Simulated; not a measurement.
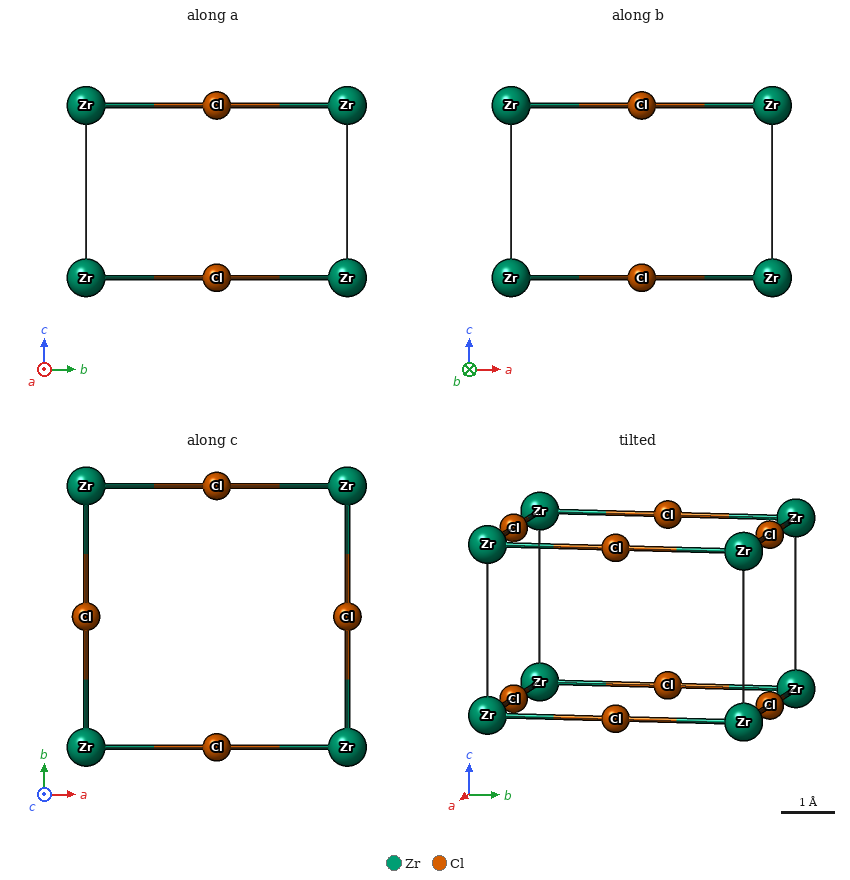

Ball-and-stick drawing of the structure, looking along the a axis, along the b axis, along the c axis and slightly off an axis. The parallelepiped is the conventional unit cell.

Lattice parameters: a = 4.9969 Å, b = 4.9969 Å, c = 3.2947 Å, α = 90.000°, β = 90.000°, γ = 90.000°.

Question: Convert the drawing into a CIF with its space group and independent sites.

Answer:
```cif
data_structure
_symmetry_space_group_name_H-M 'P 4/m m m'
_symmetry_Int_Tables_number 123
_cell_length_a 4.9969
_cell_length_b 4.9969
_cell_length_c 3.2947
_cell_angle_alpha 90.000
_cell_angle_beta 90.000
_cell_angle_gamma 90.000
_cell_volume 82.26
loop_
_atom_site_label
_atom_site_type_symbol
_atom_site_symmetry_multiplicity
_atom_site_Wyckoff_symbol
_atom_site_fract_x
_atom_site_fract_y
_atom_site_fract_z
_atom_site_occupancy
Zr1 Zr 1 a 0.0000 0.0000 0.0000 1
Cl1 Cl 2 f 0.5000 0.0000 0.0000 1
```

The initial geometry was a structure type filled with these elements by a generator (whether the compound takes this form wasn't checked). Earlier steps of the study may have refined or changed the cell and positions. An electronic-structure calculation with the program was run on it.

Cost: the PBE single point behind this (3 atoms in its input) took 8.4 s (wall time) on one thread of Arm Neoverse V2, with a peak memory of 0.36 GiB. The command was `dft run input.yaml --threads 1 --pin off --max-ram 2048MiB --backend cpu --events-out ev --progress --plain --runs-dir out`. The host was shared, so the time is rough. The program was a development build.
